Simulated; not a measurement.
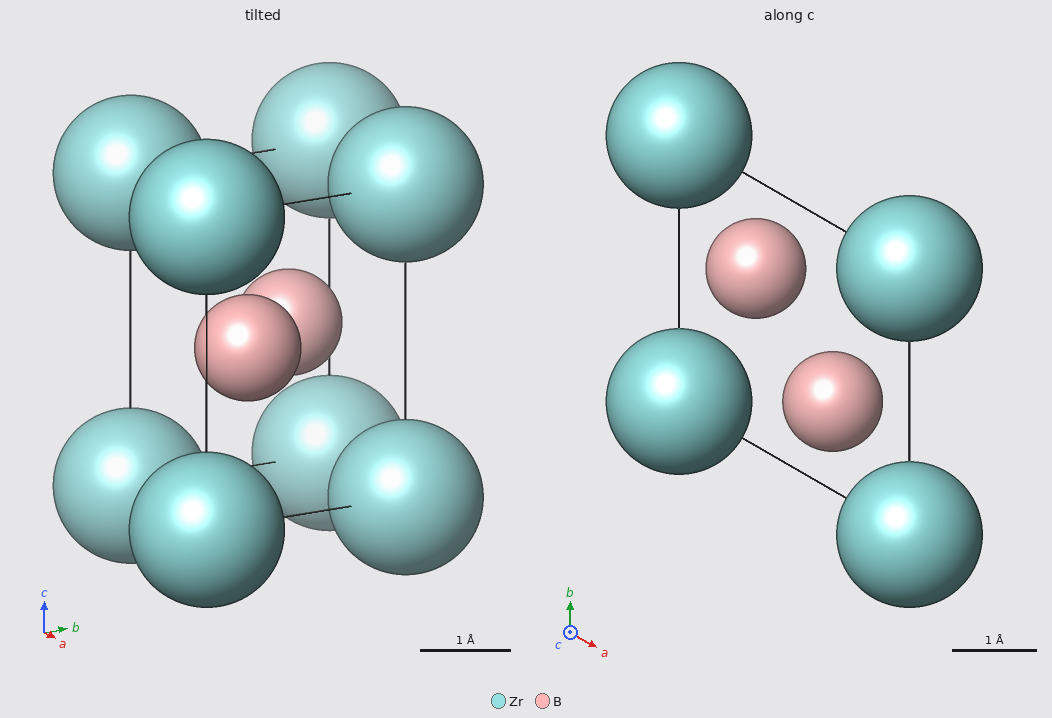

The crystal in a spheres-only representation, seen slightly off an axis and along the c axis. The wireframe shows the conventional unit cell.

ZrB2, AlB₂ type, space group P6/mmm (No. 191), a = 3.171 Å, b = 3.171 Å, c = 3.543 Å, α = 90.00°, β = 90.00°, γ = 120.00°. Origin of the cell: a structure type known for this compound. Earlier steps of the study may have refined or changed the cell and positions. It went into a calculation with the program.

This one geometry was computed with an electronic-structure code (DFT, plane waves, PAW) at four levels of theory: r2SCAN, LDA, PBE with spin-orbit coupling and PBEsol.

### Which level gives the highest pressure at this volume, and what does that say about its equilibrium volume?

Highest: r2SCAN (0.0 GPa) and PBE with spin-orbit coupling (0.0 GPa), which points to the largest equilibrium volume. Lowest, with the smallest volume: LDA (-9.5 GPa). Levels within 0.5 GPa of each other can't be told apart.

### How does the band gap change with the level of theory?

All levels give a metal.

### Collect the results in a table.

| level | cutoff (eV) | k-mesh of the run's cell | gap (eV) | pressure (GPa) |
| --- | --- | --- | --- | --- |
| r2SCAN | 500 | 12×12×10 | metal | 0.0 |
| LDA | 420 | 12×12×10 | metal | -9.5 |
| PBE with spin-orbit coupling | 420 | 12×12×10 | metal | 0.0 |
| PBEsol | 420 | 12×12×10 | metal | -4.8 |

Gaps are taken on the k-mesh, the band path or extra points of each run.

Wall time of the runs with 3 atoms in the input: LDA single point, 2.6 s; PBEsol single point, 2.8 s; r2SCAN single point, 7.5 s; PBE single point with spin-orbit coupling, 21 s. They ran on 2 threads of Arm Neoverse N1. Launch command: `dft run input.yaml --threads 2 --pin off --max-ram 2662MiB --backend cpu --events-out ev --progress --plain --runs-dir out`. This isn't a like-for-like benchmark. The hosts were shared, and the program was a development build.
